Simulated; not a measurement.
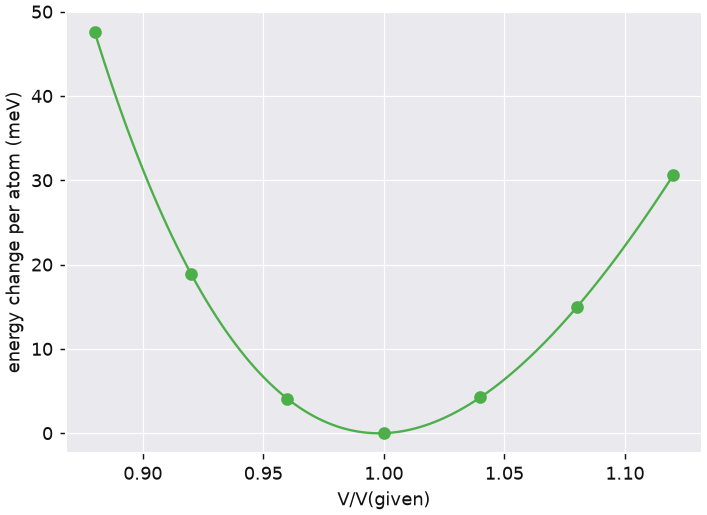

The plot gives the computed energy change per atom against V/V(given).

Computed with an electronic-structure code: plane-wave DFT, scalar-relativistic PAW made under PBE with cores redone for the functional, no dispersion; the given relaxed cell is scaled uniformly, energy at zero smearing counts from the unscaled cell, pressure at the given Fermi-Dirac smearing is positive in compression. Level: PBE, no spin polarisation.

For which of these solids was it computed?
A. Sb, P6/mmm (No. 191), 27.6 Å³/atom
B. Tl, P6_3/mmc (No. 194), 31.5 Å³/atom
C. Rh, P6_3/mmc (No. 194), 14.1 Å³/atom

B, Tl: energy change per atom from 0.00 meV to 47.64 meV, V0 31.43 Å³/atom, B0 26.6 GPa. The others give: Sb, energy change per atom from 0.00 meV to 85.10 meV, V0 27.49 Å³/atom, B0 59.1 GPa; Rh, energy change per atom from 0 meV to 202 meV, V0 14.09 Å³/atom, B0 255 GPa.

Run times: 21 timed runs behind this (PBE equation of state; inputs of 2 to 3 atoms) took 7.3 to 18 s of wall time each (median 13 s), on one thread (processor not recorded). The program was a development build.
